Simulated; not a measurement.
# Band-structure calculation, with input and output: Ga2AsP

The run: band-structure calculation of Ga2AsP (Pmn2₁, 8 atoms in the cell). Method and program: DFT, r2SCAN, plane waves, PAW, no spin polarisation.

The structure was built on a prototype by a generator; it need not be a known phase. The geometry comes from this level: r2SCAN. Figures and captions count atoms from 1; the log counts them from 0 in places.

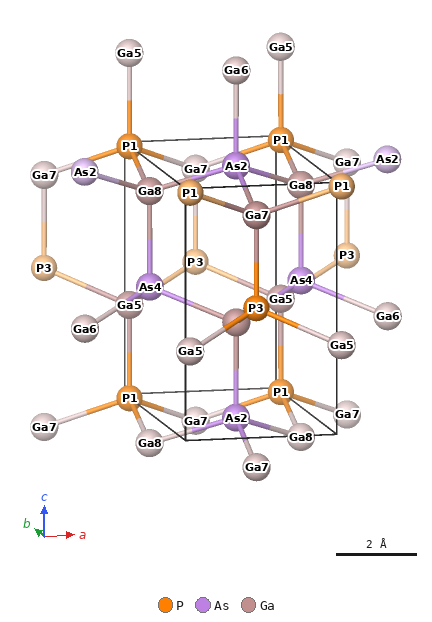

Figure 1. The structure (ball-and-stick view of the cell of the calculation, seen slightly off an axis; neighbours outside the cell are drawn fainter; atoms are numbered from 1 in the order of the input). An atom can appear more than once, as a periodic image. Near neighbours in the periodic cell (some may lie outside the picture): P has 4 Ga at 2.36 to 2.39 Å; As has 4 Ga at 2.43 to 2.45 Å; Ga has 1 As at 2.45 Å and 3 P at 2.38 to 2.39 Å; Ga has 3 As at 2.43 to 2.44 Å and 1 P at 2.36 Å.

## Results in brief

| quantity | value |
| --- | --- |
| outcome | converged |
| space group (tolerance 0.01 Å) | Pmn2₁ (31) |
| electrons treated | 92 |
| free energy | −26412.3283 eV |
| Fermi energy | 7.614 eV |
| gap on the k-point mesh | 1.29 eV |
| pressure | 0.00 GPa |
| largest force (length of the vector) | 0.003 eV/Å |
| hardware | 4 threads of Arm Neoverse V2, 24 GiB of memory available, shared host |
| wall time | 22 s (CPU time 87 s) |
| peak memory | 0.91 GiB |

## Input
```yaml
crystal:
  lattice:
    - [3.9184460833, 0.0, 0.0]
    - [0.0, 6.7834948045, 0.0]
    - [0.0, 0.0, 6.4564736989]
  atoms:
    - { symbol: P, position: [0.0, 0.9202297987, -0.0014670432] }
    - { symbol: As, position: [0.5, 0.4138774479, 0.0025080727] }
    - { symbol: P, position: [0.5, 0.0797702013, 0.4985329568] }
    - { symbol: As, position: [0.0, 0.5861225521, 0.5025080727] }
    - { symbol: Ga, position: [0.0, 0.9234649534, 0.3679605981] }
    - { symbol: Ga, position: [0.5, 0.4089926258, 0.3809983724] }
    - { symbol: Ga, position: [0.5, 0.0765350466, 0.8679605981] }
    - { symbol: Ga, position: [0.0, 0.5910073742, 0.8809983724] }
kpoints:
  mp_grid: { grid: [6, 4, 4] }
  band_path:
    path:
      - [0.0, 0.0, 0.0]
      - [0.5, 0.0, 0.0]
      - [0.5, 0.5, 0.0]
      - [0.0, 0.5, 0.0]
      - [0.0, 0.0, 0.5]
      - [0.5, 0.0, 0.5]
      - [0.5, 0.5, 0.5]
      - [0.0, 0.5, 0.5]
    npoints: 1
hamiltonian:
  xc: r2scan
scf:
  occupations: { method: fixed }
  n_extra_bands: 6
output:
  forces: true
  stress: true
  eigenvalues: true
  write_density: true
  write_potential: true
  elf: true
  volumetric_format: npy
```

Run as:
```bash
dft run input.yaml --threads 4 --pin off --max-ram 6451MiB --backend cpu --events-out ev --progress --plain --runs-dir out
```

## The program's output
```
scf.n_extra_bands = 6 over 46 filled bands (N_el = 92.0): the run solves 52 bands
Engine: dft, aarch64-unknown-linux-gnu
Pseudopotentials: kind: paw
Pseudopotential: P, paw, valence charge 5, recommended cutoff 500 eV (meta_gga), P.paw
Pseudopotential: As, paw, valence charge 15, recommended cutoff 500 eV (meta_gga), As.paw
Pseudopotential: Ga, paw, valence charge 13, recommended cutoff 500 eV (meta_gga), Ga.paw
Functional definition: r2SCAN
  parameter k0 = 0.174
  parameter k1 = 0.065
  parameter a1 = 4.9479
  exchange = r2scan_x(k0 = k0, k1 = k1, a1 = a1)
  correlation = r2scan_c
Crystal: 8 atoms, lattice volume = 171.618 Å³
Basis set: ecut = 500 eV, 4377 PW (Γ), exchange–correlation on 120×200×192 points (64 copies of the dense FFT grid, shifted against one another)
Bands: 52, of which v1, the nominal top of the filled ones, is band 46 counted from 1 (45 counted from 0)
Symmetry: 4 space group operations
Space group: Pmn21 (ITA 31), of the structure as read, at distance tolerance 5.6e-5 Å
k-points: 36 of 96 (time reversal used)
Non-local potential: P, projectors of the file, l = 0: 2, l = 1: 2, l = 2: 2
Non-local potential: As, projectors of the file, l = 0: 2, l = 1: 2, l = 2: 3, l = 3: 1
Non-local potential: Ga, projectors of the file, l = 0: 2, l = 1: 2, l = 2: 3, l = 3: 1
PAW form: soft (Blöchl's): semilocal exchange-correlation on the pseudo side does not see the compensation charge
PAW frozen core: P, regenerated for the run's functional (the file was generated under x = pbe(κ = 0.804, μ = 0.2195149727645171), c = pbe(β = 0.06672455060314922))
PAW frozen core: As, regenerated for the run's functional (the file was generated under x = pbe(κ = 0.804, μ = 0.2195149727645171), c = pbe(β = 0.06672455060314922))
PAW frozen core: Ga, regenerated for the run's functional (the file was generated under x = pbe(κ = 0.804, μ = 0.2195149727645171), c = pbe(β = 0.06672455060314922))
PAW one-centre angular grid: P, 302 points (default); XC on 160 Gauss nodes
PAW one-centre angular grid: As, 590 points (default); XC on 160 Gauss nodes
PAW one-centre angular grid: Ga, 590 points (default); XC on 160 Gauss nodes
Initial density: superposition of atomic densities (neutral atoms: chi_scale 0, normalization atom), corrected by the library's trained network
Initial wavefunctions: pseudopotential atomic-orbital guess
Functional: x = r2scan, c = r2scan; τ floored in thin density (d = 2e-4 eV/Å³)
SCF iter   1: F=—  HF=-26412.295710 eV  |F-HF|=—  |Δ(HF+E_count)|=         —  Δρ=8.56e-3  dr2=6.77e-2  dr2_τ=2.30e-2  ethr=1.77e-3  ⟨swp⟩=5.2  Hψ=6248  notcnv=0  defer=112
preconditioner: auto → Resta (q_TF=auto, 2.459 Å⁻¹)  ε∞=3.8  [insulator: Δε(μ)=1.255 eV  Ē_g=14.250 eV  n_scr=42 (ndim 8)  ℏωp=24.1 eV  f_vac=0.048  ε∞_Penn≈3.8]
SCF iter   2: F=—  HF=-26412.329342 eV  |F-HF|=—  |Δ(HF+E_count)|=   3.36e-2  Δρ=2.17e-3  dr2=4.81e-3  dr2_τ=3.17e-4  ethr=7.36e-5  ⟨swp⟩=3.0  Hψ=4045  notcnv=0  defer=142
SCF iter   3: F=—  HF=-26412.327957 eV  |F-HF|=—  |Δ(HF+E_count)|=   1.39e-3  Δρ=1.93e-3  dr2=2.71e-3  dr2_τ=3.79e-5  ethr=5.23e-6  ⟨swp⟩=2.0  Hψ=3174  notcnv=0  defer=144
SCF iter   4: F=—  HF=-26412.328325 eV  |F-HF|=—  |Δ(HF+E_count)|=   3.68e-4  Δρ=3.47e-4  dr2=1.57e-4  dr2_τ=3.20e-6  ethr=2.95e-6  ⟨swp⟩=2.5  Hψ=2883  notcnv=0  defer=144
SCF iter   5: F=—  HF=-26412.328323 eV  |F-HF|=—  |Δ(HF+E_count)|=   1.31e-6  Δρ=9.28e-5  dr2=1.30e-5  dr2_τ=5.45e-7  ethr=1.71e-7  ⟨swp⟩=2.0  Hψ=3461  notcnv=0  defer=142
SCF iter   6: F=—  HF=-26412.328307 eV  |F-HF|=—  |Δ(HF+E_count)|=   1.67e-5  Δρ=3.97e-5  dr2=3.09e-6  dr2_τ=1.08e-7  ethr=1.41e-8  ⟨swp⟩=2.1  Hψ=3466  notcnv=0  defer=137
SCF iter   7: F=—  HF=-26412.328309 eV  |F-HF|=—  |Δ(HF+E_count)|=   2.60e-6  Δρ=6.69e-6  dr2=1.26e-7  dr2_τ=1.86e-9  ethr=3.36e-9  ⟨swp⟩=2.0  Hψ=2381  notcnv=0  defer=136
SCF iter   8: F=-26412.328309 eV  HF=-26412.328309 eV  |F-HF|=5.31e-10  |Δ(HF+E_count)|=   8.18e-8  Δρ=1.97e-6  dr2=6.86e-9  dr2_τ=3.36e-10  ethr=1.09e-10  ⟨swp⟩=17.8  Hψ=14946  notcnv=0
SCF 1 converged in 8 iterations: F = -26412.328309 eV  dr2 = 6.86e-9
  greatest PAW one-centre occupation: 0.999 electrons in one spin orbital (limit 2), on the As atom at site 1 (counted from 0), in its partial waves of l = 2
NSCF: frozen V_eff on 8 k-points
SCF converged after 8 iterations
Free energy (F): -26412.328309 eV
Harris-Foulkes:  -26412.328309 eV  (|F-HF|=5.31e-10)
Internal energy: -26412.328309 eV  (E = F + TS)
E sigma→0 (E₀):  -26412.328309 eV
Fermi energy:    7.614491 eV
--- Per-component energies (eV) ---
  E_band       = -803.501977
  E_kinetic    = 807.815382
  E_local      = -12786.894356  (includes V_loc(G=0)·N_el)
  E_nonlocal   = 435.251807
  E_hartree    = 6264.277754
  E_xc         = -514.965097
  E_vxc        = -537.135978  (∫ρ·V_xc dr)
  E_paw        = -12864.100487  (= ΣΔE_a)
  E_vpaw       = -1278.101750  (= ΣTr[D̂ρ^β])
  E_aug_tail   = -0.000174  (compensation charges beyond the density's cutoff)
  E_vtau       = 27.010104  (kinetic-family band-sum trace: ∫τ·v_τ [+ j·A + Jᵃ·Aᵃ] dr)
  E_ewald      = -7748.004360
  E_core_change = -5.708779  (= ΣΔE_core)
  E_smearing   = -0.000000  (= −TS)
  E_closure    = -0.000000  (closes the sum)
  Σ components = -26412.328309   (vs F -26412.328309, Δ=0.00e0)
--- Forces (eV/Å), atoms counted from 1 ---
  atom   1  P      0.00000000    -0.00199231     0.00114898
  atom   2  As     0.00000000     0.00210418    -0.00230111
  atom   3  P      0.00000000     0.00199231     0.00114898
  atom   4  As     0.00000000    -0.00210418    -0.00230111
  atom   5  Ga     0.00000000     0.00094369    -0.00118238
  atom   6  Ga     0.00000000    -0.00039717     0.00234845
  atom   7  Ga     0.00000000    -0.00094369    -0.00118238
  atom   8  Ga     0.00000000     0.00039717     0.00234845
  max |Σ_I F_I| component: 2.79e-5 eV/Å
--- Stress (GPa, compression-positive) ---
        0.003073       0.000000       0.000000
        0.000000       0.002765       0.000000
        0.000000       0.000000      -0.008964
  P = ⅓ Tr σ = -0.0010 GPa (-0.010 kbar)
--- Band table (eV; the first three rows and the last of 36) ---
  k-point 0: bands = ["-28.1635", "-28.1630", "-28.1601", "-28.1597", "-28.1589", "-28.1584", "-28.1486", "-28.1484", "-28.1463", "-28.1452", "-7.8457", "-7.8145", "-7.7872", "-7.7401", "-7.7388", "-7.7190", "-7.6894", "-7.6784", "-7.6641", "-7.6633", "-7.6455", "-7.6398", "-7.6234", "-7.6165", "-7.6123", "-7.5954", "-7.5493", "-7.5450", "-7.5446", "-7.5328", "-5.6871", "-3.7369", "-3.7152", "-2.8138", "0.4641", "0.6058", "1.6089", "3.2380", "4.6237", "4.9952", "6.1730", "6.2248", "6.2737", "7.3270", "7.5081", "7.6145", "8.9007", "9.1805", "9.2153", "10.4708", "11.3445", "11.4256"]
  k-point 1: bands = ["-28.1635", "-28.1631", "-28.1600", "-28.1598", "-28.1588", "-28.1585", "-28.1486", "-28.1484", "-28.1462", "-28.1454", "-7.8397", "-7.8177", "-7.7796", "-7.7462", "-7.7358", "-7.7218", "-7.6891", "-7.6796", "-7.6611", "-7.6600", "-7.6482", "-7.6434", "-7.6264", "-7.6200", "-7.6098", "-7.5978", "-7.5479", "-7.5452", "-7.5430", "-7.5347", "-5.4871", "-4.1609", "-3.6120", "-2.9536", "0.4037", "1.1950", "1.4174", "3.9423", "4.7985", "5.3363", "5.7269", "5.8695", "6.3841", "6.4297", "7.2705", "7.3606", "9.0989", "9.3820", "9.3879", "10.1724", "11.5512", "11.5842"]
  k-point 2: bands = ["-28.1633", "-28.1633", "-28.1599", "-28.1599", "-28.1586", "-28.1586", "-28.1485", "-28.1485", "-28.1458", "-28.1458", "-7.8272", "-7.8272", "-7.7622", "-7.7622", "-7.7286", "-7.7286", "-7.6851", "-7.6851", "-7.6548", "-7.6548", "-7.6519", "-7.6519", "-7.6258", "-7.6258", "-7.6038", "-7.6038", "-7.5460", "-7.5460", "-7.5390", "-7.5390", "-4.9252", "-4.9252", "-3.2915", "-3.2915", "0.6053", "0.6053", "3.2869", "3.2869", "5.2625", "5.2625", "5.2753", "5.2753", "6.7876", "6.7876", "6.8500", "6.8500", "9.2702", "9.2702", "9.7060", "9.7060", "10.8268", "10.8268"]
  k-point 35: bands = ["-28.1633", "-28.1633", "-28.1593", "-28.1593", "-28.1588", "-28.1588", "-28.1472", "-28.1472", "-28.1462", "-28.1462", "-7.8410", "-7.8410", "-7.7910", "-7.7910", "-7.7141", "-7.7141", "-7.6712", "-7.6712", "-7.6640", "-7.6640", "-7.6557", "-7.6557", "-7.6101", "-7.6101", "-7.5943", "-7.5943", "-7.5518", "-7.5518", "-7.5379", "-7.5379", "-3.4194", "-3.4194", "-3.1834", "-3.1834", "0.5228", "0.5228", "0.6948", "0.6948", "5.0248", "5.0248", "5.1979", "5.1979", "5.4646", "5.4646", "5.4917", "5.4917", "9.2175", "9.2175", "9.3791", "9.3791", "10.7016", "10.7016"]
```

## File rho_z.tsv
```
# z_ang	rho[e/angstrom^3]
# format = dft-planar-average/11
# lattice	3.918446083	0.000000000	0.000000000
# lattice	0.000000000	6.783494805	0.000000000
# lattice	0.000000000	0.000000000	6.456473699
# sites	8
# site	15	0.000000000	6.242374058	-0.009471926
# site	33	1.959223042	2.807535518	0.016193305
# site	15	1.959223042	0.541120746	3.218764924
# site	33	0.000000000	3.975959287	3.244430155
# site	31	0.000000000	6.264319714	2.375727924
# site	31	1.959223042	2.774399352	2.459905971
# site	31	1.959223042	0.519175091	5.603964773
# site	31	0.000000000	4.009095452	5.688142820
0.000000	8.609777e-1
0.134510	7.744215e-1
0.269020	5.977621e-1
0.403530	4.160658e-1
0.538039	2.852178e-1
0.672549	2.079353e-1
0.807059	1.635353e-1
0.941569	1.355274e-1
1.076079	1.168130e-1
1.210589	1.057642e-1
1.345099	1.024265e-1
1.479609	1.081104e-1
1.614118	1.262989e-1
1.748628	1.654369e-1
1.883138	2.501304e-1
2.017648	4.384341e-1
2.152158	7.884965e-1
2.286668	1.215618e0
2.421178	1.437843e0
2.555688	1.286178e0
2.690197	9.597675e-1
2.824707	7.532205e-1
2.959217	7.436244e-1
3.093727	8.261812e-1
3.228237	8.609777e-1
3.362747	7.744215e-1
3.497257	5.977621e-1
3.631766	4.160658e-1
3.766276	2.852178e-1
3.900786	2.079353e-1
4.035296	1.635353e-1
4.169806	1.355274e-1
4.304316	1.168130e-1
4.438826	1.057642e-1
4.573336	1.024265e-1
4.707845	1.081104e-1
4.842355	1.262989e-1
4.976865	1.654369e-1
5.111375	2.501304e-1
5.245885	4.384341e-1
5.380395	7.884965e-1
5.514905	1.215618e0
5.649414	1.437843e0
5.783924	1.286178e0
5.918434	9.597675e-1
6.052944	7.532205e-1
6.187454	7.436244e-1
6.321964	8.261812e-1
```

## File v_z.tsv
```
# z_ang	v_es[eV]	v_tot[eV]
# format = dft-planar-average/11
# xc	r2scan
# density_cutoff_ev	2000
# datasets	P=:simpson_from_first_knot:soft:shift=0	As=:simpson_from_first_knot:soft:shift=0	Ga=:simpson_from_first_knot:soft:shift=0
# lattice	3.918446083	0.000000000	0.000000000
# lattice	0.000000000	6.783494805	0.000000000
# lattice	0.000000000	0.000000000	6.456473699
# sites	8
# site	15	0.000000000	6.242374058	-0.009471926
# site	33	1.959223042	2.807535518	0.016193305
# site	15	1.959223042	0.541120746	3.218764924
# site	33	0.000000000	3.975959287	3.244430155
# site	31	0.000000000	6.264319714	2.375727924
# site	31	1.959223042	2.774399352	2.459905971
# site	31	1.959223042	0.519175091	5.603964773
# site	31	0.000000000	4.009095452	5.688142820
0.000000	1.517849e0	-1.021797e1
0.134510	2.545983e0	-8.675873e0
0.269020	3.526462e0	-7.123860e0
0.403530	4.582643e0	-5.456182e0
0.538039	5.810088e0	-3.570331e0
0.672549	7.143378e0	-1.634575e0
0.807059	8.404464e0	2.293083e-1
0.941569	9.377696e0	1.611857e0
1.076079	9.926465e0	2.509648e0
1.210589	1.004774e1	2.860657e0
1.345099	9.810640e0	2.574807e0
1.479609	9.190467e0	1.954178e0
1.614118	8.179764e0	7.579764e-1
1.748628	6.979488e0	-9.186951e-1
1.883138	5.827779e0	-2.886058e0
2.017648	4.817234e0	-4.796030e0
2.152158	3.919239e0	-6.499501e0
2.286668	3.018751e0	-8.091094e0
2.421178	2.014351e0	-9.698596e0
2.555688	9.843899e-1	-1.117572e1
2.690197	1.655128e-1	-1.222212e1
2.824707	-2.212339e-1	-1.266493e1
2.959217	-7.763755e-2	-1.241714e1
3.093727	5.592334e-1	-1.157663e1
3.228237	1.517849e0	-1.021797e1
3.362747	2.545983e0	-8.675873e0
3.497257	3.526462e0	-7.123860e0
3.631766	4.582643e0	-5.456182e0
3.766276	5.810088e0	-3.570331e0
3.900786	7.143378e0	-1.634575e0
4.035296	8.404464e0	2.293083e-1
4.169806	9.377696e0	1.611857e0
4.304316	9.926465e0	2.509648e0
4.438826	1.004774e1	2.860657e0
4.573336	9.810640e0	2.574807e0
4.707845	9.190467e0	1.954178e0
4.842355	8.179764e0	7.579764e-1
4.976865	6.979488e0	-9.186951e-1
5.111375	5.827779e0	-2.886058e0
5.245885	4.817234e0	-4.796030e0
5.380395	3.919239e0	-6.499501e0
5.514905	3.018751e0	-8.091094e0
5.649414	2.014351e0	-9.698596e0
5.783924	9.843899e-1	-1.117572e1
5.918434	1.655128e-1	-1.222212e1
6.052944	-2.212339e-1	-1.266493e1
6.187454	-7.763755e-2	-1.241714e1
6.321964	5.592334e-1	-1.157663e1
```

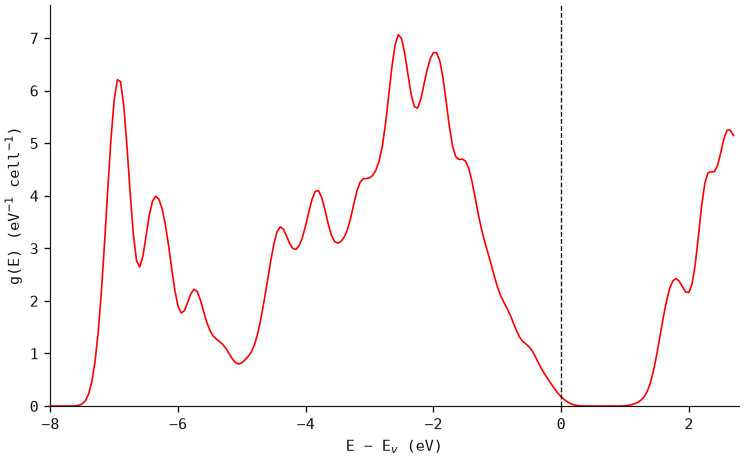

Figure 2. Density of states (the curve is built from the levels of the k mesh with Gaussians 0.3 eV wide, which also blur the band edges), with energies from the valence-band top. There is a gap of 1.29 eV on the k-point mesh. Small ripples come from the finite k-point mesh.

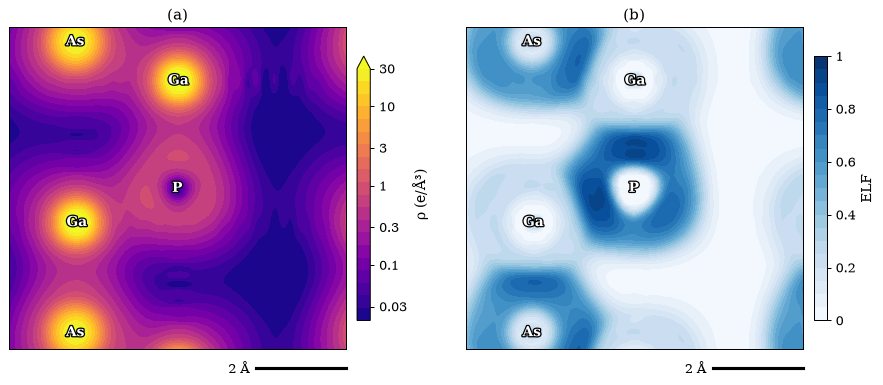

Figure 3. (a) valence electron density; (b) electron localisation function on the (100) plane of the conventional cell. Atoms in the plane: P, As and Ga. Ga–P (2.36 Å): the density is about 0.56 e/Å³ at the midpoint; the ELF is about 0.80 at the midpoint. Away from the nuclei the density in this plane falls to 0.01 e/Å³ at its lowest. The fields are those of the smooth PAW valence density.

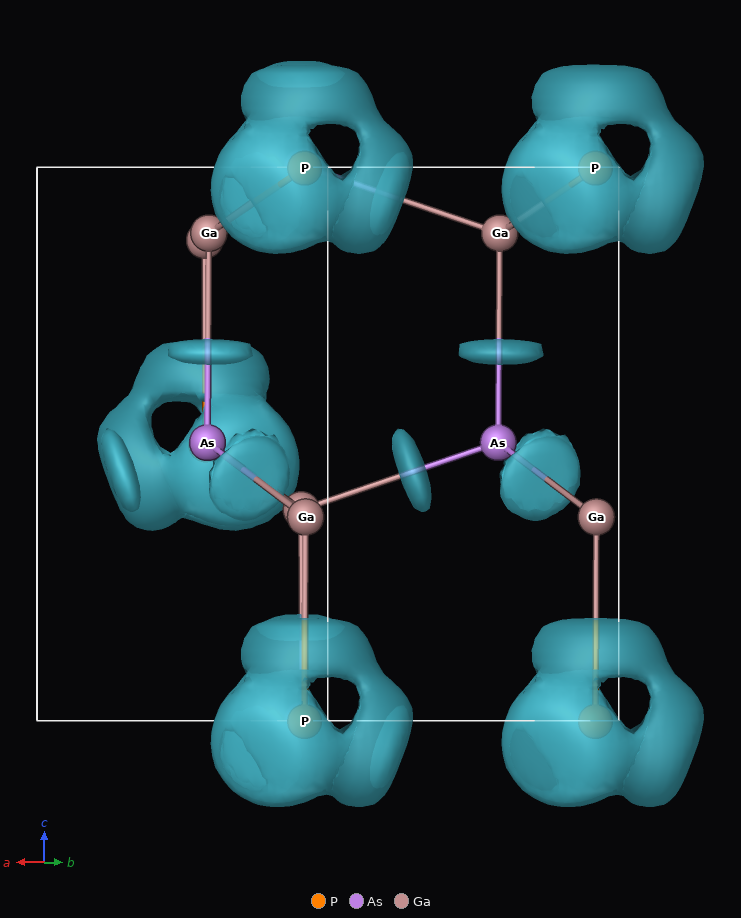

Figure 4. Isosurface of the ELF at 0.75 (cyan), seen along [110]. Core shells and regions of very low density are left out. Sticks mark near contacts. The outline is the cell set on symmetry axes. Profiles from the grid: Ga–P (2.36 Å): the ELF is about 0.80 at the midpoint.
